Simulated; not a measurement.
**Run report: Al3N, geometry relaxation (part 2 of 2)**

Continued. System: Al3N (P6₃/mcm, 8 atoms in the cell). Method: DFT PBE, scalar-relativistic, plane waves, PAW, no spin polarisation; cutoff 420 eV, 6×6×4 k-mesh, Gaussian smearing of 0.1 eV. The structure was made by swapping elements on the sites of another compound; it need not be a known phase. It belongs to a series of runs on one base structure; here: RuBr3 type (P6_3/mcm, No. 193).

Geometry of the input (Å; fractional positions):
```
5.1946  0.0000  0.0000
-2.5973  4.4987  0.0000
0.0000  0.0000  4.6928
Al 0.3115  0.3115  0.2500
Al 0.0000  0.3115  0.7500
Al 0.6885  0.0000  0.2500
Al 0.6885  0.6885  0.7500
Al 0.0000  0.6885  0.2500
Al 0.3115  0.0000  0.7500
N  0.0000  0.0000  0.0000
N  0.0000  0.0000  0.5000
```

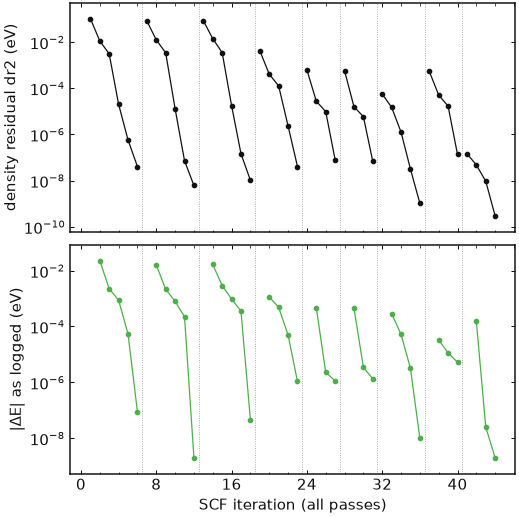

Figure 1. Convergence of the self-consistent field: density residual dr2 and size of the energy change against the SCF iteration. The dotted lines part the SCF passes of the relaxation: geometry steps, rejected trials and re-solves on a re-selected basis. The 9 passes take 4 to 6 iterations each, 44 in all.

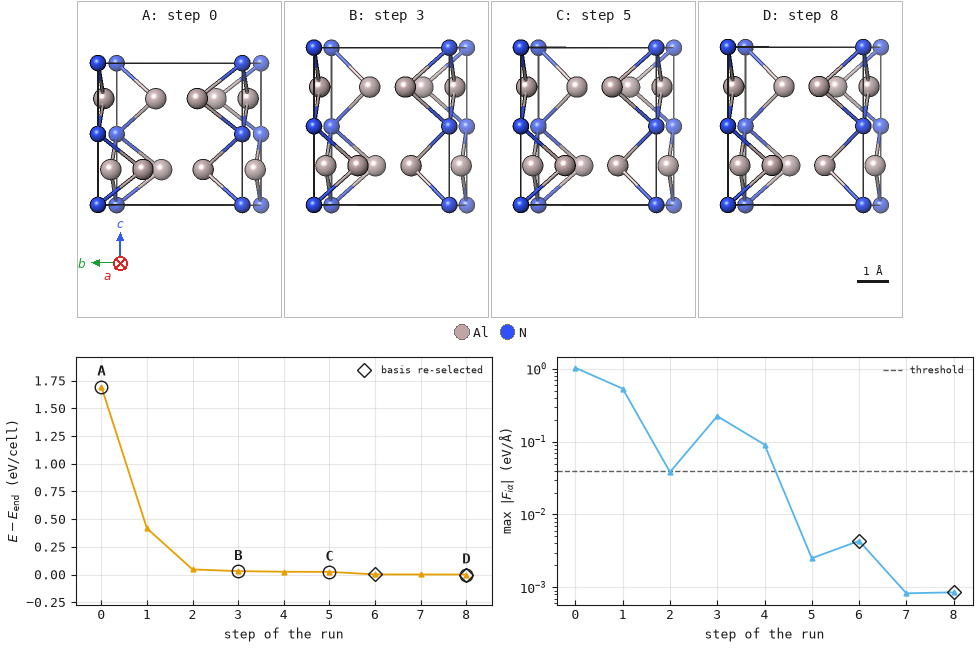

Figure 2. Frames of the relaxation (ball-and-stick view of the cell of the calculation, seen at an oblique angle) above the curves, on which the letters mark them (the first geometry is step 0 here and step 1 in the log).

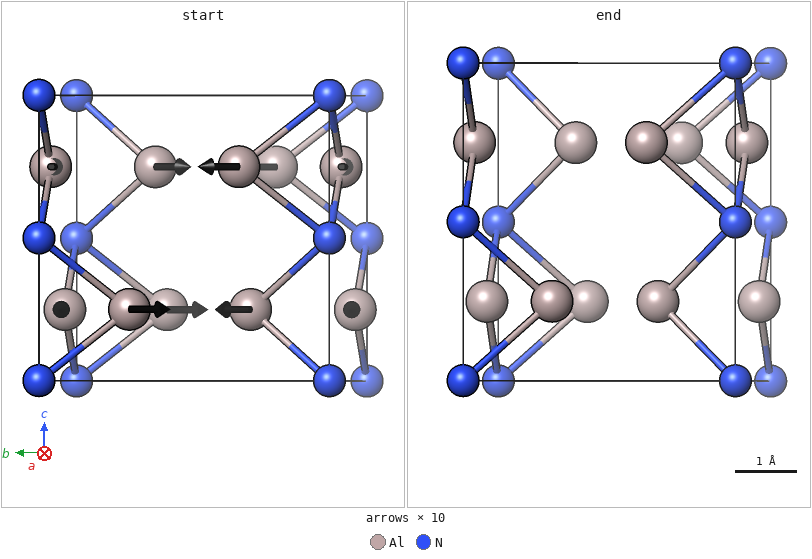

Figure 3. Before (left) and after (right) the relaxation, at one scale (ball-and-stick view of the cell of the calculation, seen at an oblique angle). The black arrows give the displacements (without the part carried along by the change of the cell), magnified 10 times. The largest moves relative to the cell, 0.074 Å, are those of Al1, Al2, Al3, Al4, Al5 and Al6. N stays in place. The volume changes by −2.2 %, with a = b 5.195 → 4.870 Å (−6.3 %), c 4.693 → 5.224 Å (+11.3 %). Among the contacts that change: Al1–N7 1.999 → 2.058 Å. Among the angles that change: N7–Al2–N8 71.9° → 78.8°, Al1–N7–Al2 91.0° → 96.0°, Al1–N7–Al3 89.0° → 84.0°. The space group stays P6_3/mcm (No. 193). The energy falls by 1.696 eV per cell of the calculation in 6 geometry steps. Largest force component: 1 eV/Å at the start, 0.00085 eV/Å at the end. Pressure: 3.65 GPa at the start and 0.01 GPa at the end. The energy change given includes the shifts at the re-selections in mid-walk, which come without any move. A last SCF at the same geometry on a re-selected plane-wave basis shifts the energy by −0.4 meV per cell of the calculation. (Atoms are counted from 1 in the order of the input.)

```
basis re-selected at this cell: Δ(F+E_penalty+E_count) = -3.558e-4 eV, ΔP = +0.006 GPa vs the last step (what re-selecting the basis moved, of the pressure what is left beyond the Pulay correction that the steps carried, after the strain that the cell walked since its last selection, with what the two solves' SCF thresholds leave and, on support functions, any second-order correction that the steps lacked; it is no measure of the basis error at this ecutwfc). This SCF's stress stands 4.08e-2 GPa from its target on what of the cell is left free (relax.cell.stress_tol is 4.00e-1 GPa) and its largest allowed force component is 8.54e-4 eV/Å (relax.f_tol is 4.00e-2 eV/Å): within both
SCF converged after 4 iterations
Free energy (F): -3994.377758 eV
Harris-Foulkes:  -3994.377758 eV  (|F-HF|=1.51e-10)
Internal energy: -3994.369352 eV  (E = F + TS)
E sigma→0 (E₀):  -3994.373555 eV
Entropy (-TS):   -0.008406 eV (-1.051 meV/atom)
Fermi energy:    8.909218 eV
--- Per-component energies (eV) ---
  E_band       = 66.185782
  E_kinetic    = 407.371417
  E_local      = -608.261894  (includes V_loc(G=0)·N_el)
  E_nonlocal   = 150.949611
  E_hartree    = 253.216630
  E_xc         = -361.737528
  E_vxc        = -330.932777  (∫ρ·V_xc dr)
  E_paw        = -3057.784234  (= ΣΔE_a)
  E_vpaw       = -59.373884  (= ΣTr[D̂ρ^β])
  E_aug_tail   = 0.000177  (compensation charges beyond the density's cutoff)
  E_ewald      = -778.123531
  E_smearing   = -0.008406  (= −TS)
  E_closure    = 0.000000  (closes the sum)
  Σ components = -3994.377758   (vs F -3994.377758, Δ=0.00e0)
--- Forces (eV/Å), atoms counted from 1 ---
  atom   1  Al     0.00042721     0.00073995    -0.00000000
  atom   2  Al    -0.00042721     0.00073995     0.00000000
  atom   3  Al    -0.00085442    -0.00000000    -0.00000000
  atom   4  Al    -0.00042721    -0.00073995     0.00000000
  atom   5  Al     0.00042721    -0.00073995    -0.00000000
  atom   6  Al     0.00085442     0.00000000     0.00000000
  atom   7  N      0.00000000    -0.00000000     0.00000000
  atom   8  N      0.00000000     0.00000000    -0.00000000
  max |Σ_I F_I| component: 1.16e-17 eV/Å
--- Stress (GPa, compression-positive) ---
       -0.004099       0.000000       0.000000
        0.000000      -0.004099       0.000000
        0.000000       0.000000       0.040773
  P = ⅓ Tr σ = 0.0109 GPa (0.109 kbar)
--- Band table (eV; the first three rows and the last of 21) ---
  k-point 0: bands = ["-8.6539", "-6.4160", "-0.5752", "0.6723", "1.5603", "1.5603", "3.7974", "3.7974", "5.7098", "6.0358", "6.0358", "6.2341", "6.4446", "6.6347", "10.4080", "10.7883", "10.7883", "11.0355", "11.0355", "11.2103", "11.2103", "12.9765"]
  k-point 1: bands = ["-8.4221", "-6.9031", "0.2774", "0.9342", "1.7987", "1.7987", "3.3249", "3.3249", "3.9219", "5.3934", "6.3967", "6.3967", "6.7543", "8.6813", "9.0021", "9.0021", "9.1388", "11.4986", "11.4986", "12.9078", "12.9078", "14.6469"]
  k-point 2: bands = ["-7.7715", "-7.7715", "1.4090", "1.4090", "2.4610", "2.4610", "2.4610", "2.4610", "3.4157", "3.4157", "7.4006", "7.4006", "7.4006", "7.4006", "7.6738", "7.6738", "11.8734", "11.8734", "12.7022", "12.7022", "12.7022", "12.7022"]
  k-point 20: bands = ["-7.6418", "-7.6418", "0.8259", "0.8259", "0.8259", "0.8259", "2.7991", "2.7991", "5.7327", "5.7327", "5.7327", "5.7327", "7.3924", "7.3924", "11.6727", "11.6727", "11.6727", "11.6727", "13.3061", "13.3061", "13.3061", "13.3061"]
--- Relaxed structure (7 steps of the walk, 7 accepted, 2 SCFs on fresh bases) ---
  F+E_penalty+E_count = -3994.37775771 eV   max|allowed force component| = 8.544e-4 eV/Å   (the final SCF, on the basis selected at the relaxed cell)
  cell:  # Å, volume = 107.2873 Å³
    - [4.869936958786732, 5.412634452638323e-11, 4.8643467693469696e-18]
    - [-2.434968479440241, 4.217489121110978, -2.4321733847203088e-18]
    - [4.3944377531011285e-18, -3.091938000812078e-33, 5.2236126961632205]
  atoms:
    - { symbol: Al, position: [0.32671547558042935, 0.32671547558042935, 0.24999999999999997] }
    - { symbol: Al, position: [-2.843234583723478e-17, 0.3267154755804293, 0.7499999999999999] }
    - { symbol: Al, position: [0.6732845244195705, -3.2373688811920527e-19, 0.24999999999999997] }
    - { symbol: Al, position: [0.6732845244195707, 0.6732845244195704, 0.7499999999999999] }
    - { symbol: Al, position: [-1.1124789253638428e-16, 0.6732845244195704, 0.24999999999999997] }
    - { symbol: Al, position: [0.32671547558042935, 4.1945131794145784e-19, 0.7499999999999999] }
    - { symbol: N, position: [1.5959424439445017e-19, 4.7857215070552847e-20, -4.916256473239393e-36] }
    - { symbol: N, position: [1.5959424439445014e-19, 4.785721507055269e-20, 0.49999999999999994] }
```

## Trajectory as extended XYZ (Å, eV, eV/Å), 9 frames, from step=1 to step=9
```
8
Lattice="5.1946 0.0000 0.0000 -2.5973 4.4987 0.0000 0.0000 0.0000 4.6928" Properties=species:S:1:pos:R:3:forces:R:3 step=1 energy=-3992.68097 pressure_GPa=3.65
Al    0.8091    1.4013    1.1732    0.5157   0.8932   0.0000
Al   -0.8091    1.4013    3.5196   -0.5157   0.8932   0.0000
Al    3.5765    0.0000    1.1732   -1.0314   0.0000   0.0000
Al    1.7882    3.0973    3.5196   -0.5157  -0.8932   0.0000
Al   -1.7882    3.0973    1.1732    0.5157  -0.8932   0.0000
Al    1.6181    0.0000    3.5196    1.0314   0.0000   0.0000
N     0.0000    0.0000    0.0000    0.0000   0.0000   0.0000
N     0.0000    0.0000    2.3464    0.0000   0.0000   0.0000
8
Lattice="5.0071 0.0000 0.0000 -2.5036 4.3363 0.0000 0.0000 0.0000 4.9214" Properties=species:S:1:pos:R:3:forces:R:3 step=2 energy=-3993.96123 pressure_GPa=2.46
Al    0.8009    1.3872    1.2304    0.2664   0.4615   0.0000
Al   -0.8009    1.3872    3.6911   -0.2664   0.4615   0.0000
Al    3.4053    0.0000    1.2304   -0.5329   0.0000   0.0000
Al    1.7027    2.9491    3.6911   -0.2664  -0.4615   0.0000
Al   -1.7027    2.9491    1.2304    0.2664  -0.4615   0.0000
Al    1.6018    0.0000    3.6911    0.5329   0.0000   0.0000
N     0.0000    0.0000    0.0000    0.0000   0.0000   0.0000
N     0.0000    0.0000    2.4607    0.0000   0.0000   0.0000
8
Lattice="4.8362 0.0000 0.0000 -2.4181 4.1883 0.0000 0.0000 0.0000 5.1527" Properties=species:S:1:pos:R:3:forces:R:3 step=3 energy=-3994.33181 pressure_GPa=3.08
Al    0.7913    1.3706    1.2882    0.0191   0.0331   0.0000
Al   -0.7913    1.3706    3.8645   -0.0191   0.0331   0.0000
Al    3.2536    0.0000    1.2882   -0.0382   0.0000   0.0000
Al    1.6268    2.8177    3.8645   -0.0191  -0.0331   0.0000
Al   -1.6268    2.8177    1.2882    0.0191  -0.0331   0.0000
Al    1.5826    0.0000    3.8645    0.0382   0.0000   0.0000
N     0.0000    0.0000    0.0000    0.0000   0.0000   0.0000
N     0.0000    0.0000    2.5764    0.0000   0.0000   0.0000
8
Lattice="4.8697 0.0000 0.0000 -2.4349 4.2173 0.0000 0.0000 0.0000 5.2033" Properties=species:S:1:pos:R:3:forces:R:3 step=4 energy=-3994.34728 pressure_GPa=0.61
Al    0.7906    1.3693    1.3008    0.1117   0.1935   0.0000
Al   -0.7906    1.3693    3.9025   -0.1117   0.1935   0.0000
Al    3.2886    0.0000    1.3008   -0.2235   0.0000   0.0000
Al    1.6443    2.8480    3.9025   -0.1117  -0.1935   0.0000
Al   -1.6443    2.8480    1.3008    0.1117  -0.1935   0.0000
Al    1.5811    0.0000    3.9025    0.2235   0.0000   0.0000
N     0.0000    0.0000    0.0000    0.0000   0.0000   0.0000
N     0.0000    0.0000    2.6016    0.0000   0.0000   0.0000
8
Lattice="4.8682 0.0000 0.0000 -2.4341 4.2160 0.0000 0.0000 0.0000 5.2040" Properties=species:S:1:pos:R:3:forces:R:3 step=5 energy=-3994.35288 pressure_GPa=0.44
Al    0.7934    1.3742    1.3010    0.0455   0.0788   0.0000
Al   -0.7934    1.3742    3.9030   -0.0455   0.0788   0.0000
Al    3.2814    0.0000    1.3010   -0.0909   0.0000   0.0000
Al    1.6407    2.8418    3.9030   -0.0455  -0.0788   0.0000
Al   -1.6407    2.8418    1.3010    0.0455  -0.0788   0.0000
Al    1.5867    0.0000    3.9030    0.0909   0.0000   0.0000
N     0.0000    0.0000    0.0000    0.0000   0.0000   0.0000
N     0.0000    0.0000    2.6020    0.0000   0.0000   0.0000
8
Lattice="4.8720 0.0000 0.0000 -2.4360 4.2192 0.0000 0.0000 0.0000 5.2071" Properties=species:S:1:pos:R:3:forces:R:3 step=6 energy=-3994.35394 pressure_GPa=0.05
Al    0.7958    1.3784    1.3018    0.0013   0.0022   0.0000
Al   -0.7958    1.3784    3.9053   -0.0013   0.0022   0.0000
Al    3.2804    0.0000    1.3018   -0.0025   0.0000   0.0000
Al    1.6402    2.8409    3.9053   -0.0013  -0.0022   0.0000
Al   -1.6402    2.8409    1.3018    0.0013  -0.0022   0.0000
Al    1.5916    0.0000    3.9053    0.0025   0.0000   0.0000
N     0.0000    0.0000    0.0000    0.0000   0.0000   0.0000
N     0.0000    0.0000    2.6035    0.0000   0.0000   0.0000
8
Lattice="4.8720 0.0000 0.0000 -2.4360 4.2192 0.0000 0.0000 0.0000 5.2071" Properties=species:S:1:pos:R:3:forces:R:3 step=7 energy=-3994.37686 pressure_GPa=0.27
Al    0.7958    1.3784    1.3018    0.0022   0.0038   0.0000
Al   -0.7958    1.3784    3.9053   -0.0022   0.0038   0.0000
Al    3.2804    0.0000    1.3018   -0.0043   0.0000   0.0000
Al    1.6402    2.8409    3.9053   -0.0022  -0.0038   0.0000
Al   -1.6402    2.8409    1.3018    0.0022  -0.0038   0.0000
Al    1.5916    0.0000    3.9053    0.0043   0.0000   0.0000
N     0.0000    0.0000    0.0000    0.0000   0.0000   0.0000
N     0.0000    0.0000    2.6035    0.0000   0.0000   0.0000
8
Lattice="4.8699 0.0000 0.0000 -2.4350 4.2175 0.0000 0.0000 0.0000 5.2236" Properties=species:S:1:pos:R:3:forces:R:3 step=8 energy=-3994.37740 pressure_GPa=0.01
Al    0.7955    1.3779    1.3059    0.0004   0.0007   0.0000
Al   -0.7955    1.3779    3.9177   -0.0004   0.0007   0.0000
Al    3.2789    0.0000    1.3059   -0.0008   0.0000   0.0000
Al    1.6394    2.8396    3.9177   -0.0004  -0.0007   0.0000
Al   -1.6394    2.8396    1.3059    0.0004  -0.0007   0.0000
Al    1.5911    0.0000    3.9177    0.0008   0.0000   0.0000
N     0.0000    0.0000    0.0000    0.0000   0.0000   0.0000
N     0.0000    0.0000    2.6118    0.0000   0.0000   0.0000
8
Lattice="4.8699 0.0000 0.0000 -2.4350 4.2175 0.0000 0.0000 0.0000 5.2236" Properties=species:S:1:pos:R:3:forces:R:3 step=9 energy=-3994.37776 pressure_GPa=0.01
Al    0.7955    1.3779    1.3059    0.0004   0.0007   0.0000
Al   -0.7955    1.3779    3.9177   -0.0004   0.0007   0.0000
Al    3.2789    0.0000    1.3059   -0.0009   0.0000   0.0000
Al    1.6394    2.8396    3.9177   -0.0004  -0.0007   0.0000
Al   -1.6394    2.8396    1.3059    0.0004  -0.0007   0.0000
Al    1.5911    0.0000    3.9177    0.0009   0.0000   0.0000
N     0.0000    0.0000    0.0000    0.0000   0.0000   0.0000
N     0.0000    0.0000    2.6118    0.0000   0.0000   0.0000
```

## Key numbers

| quantity | value |
| --- | --- |
| outcome | converged |
| space group (tolerance 0.01 Å) | P6₃/mcm (193) |
| electrons treated | 28 |
| free energy | −3994.3778 eV |
| Fermi energy | 8.909 eV |
| gap on the k-point mesh | none (metallic) |
| pressure | 0.01 GPa |
| final volume | 107.29 Å³ |
| largest force (length of the vector) at the end | 0.001 eV/Å |
| final cell | a = 4.870 Å, b = 4.870 Å, c = 5.224 Å, α = 90.00°, β = 90.00°, γ = 120.00° |
| hardware | 1 thread of Intel Xeon (Granite Rapids), 192 GiB of memory available, shared host |
| wall time | 14 s |
| peak memory | 0.4 GiB |
